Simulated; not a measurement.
The calculation's input:

```
crystal:
  lattice:
    - [4.2377122657, 0.0, 0.0]
    - [0.0, 4.2377122657, 0.0]
    - [0.0, 0.0, 4.2377122657]
  atoms:
    - { symbol: Cs, position: [0.5, 0.5, 0.5] }
    - { symbol: Au, position: [0.0, 0.0, 0.0] }
basis:
  ecutwfc: 420
kpoints:
  mp_grid: { grid: [6, 6, 6] }
hamiltonian:
  xc: pbe
scf:
  occupations: { method: gaussian, width: 0.02 }
output:
  forces: true
  stress: true
  eigenvalues: true
  write_density: true
  write_potential: true
  elf: true
  volumetric_format: npy
```

Run with:

```sh
dft run input.yaml --threads 1 --pin off --max-ram 2048MiB --backend cpu --events-out ev --progress --plain --runs-dir out
```

Below, planes, directions and counts refer to the conventional cell (a = 4.24 Å, b = 4.24 Å, c = 4.24 Å, α = 90.00°, β = 90.00°, γ = 90.00°).

Space group Pm-3m; a structure generated by program, which may or may not match a known phase; changed on purpose from its base cell (volume × 0.91).

Computed with DFT PBE, scalar-relativistic, plane waves, PAW.

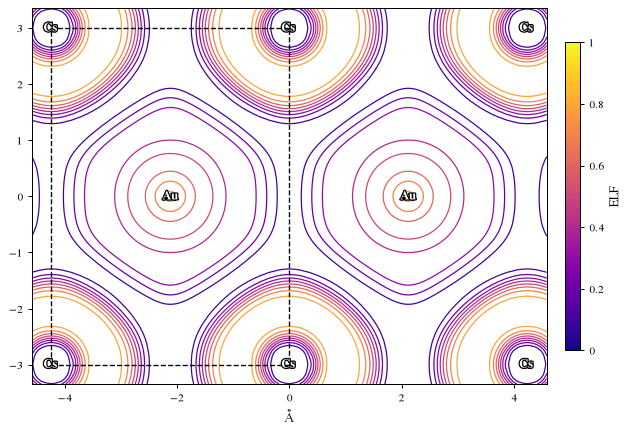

CsAu. Electron localisation function on the (11̄0) plane of the conventional cell.

### Read the bonding off the picture.

- The section cuts through Cs and Au sites.
- Cs–Au (3.67 Å): the ELF is about 0.05 at the midpoint (no shared electron pair shows on this line).
- The features right at Cs and Au lie inside the PAW spheres, where the map follows smoothed inner orbitals and isn't to be read closely.

### Does the calculation make it a metal, or give it a gap?

It is gapped, with a Kohn–Sham gap of 0.95 eV at the computed k-points (the band edges may lie off the mesh, which would make the gap smaller).

Timing: the PBE single point behind this (2 atoms in its input) took 0.93 s of wall time on one thread of AMD EPYC 9R45 (Zen 5), with a peak memory of 0.37 GiB. The host was shared, so the time is rough. The program was a development build.
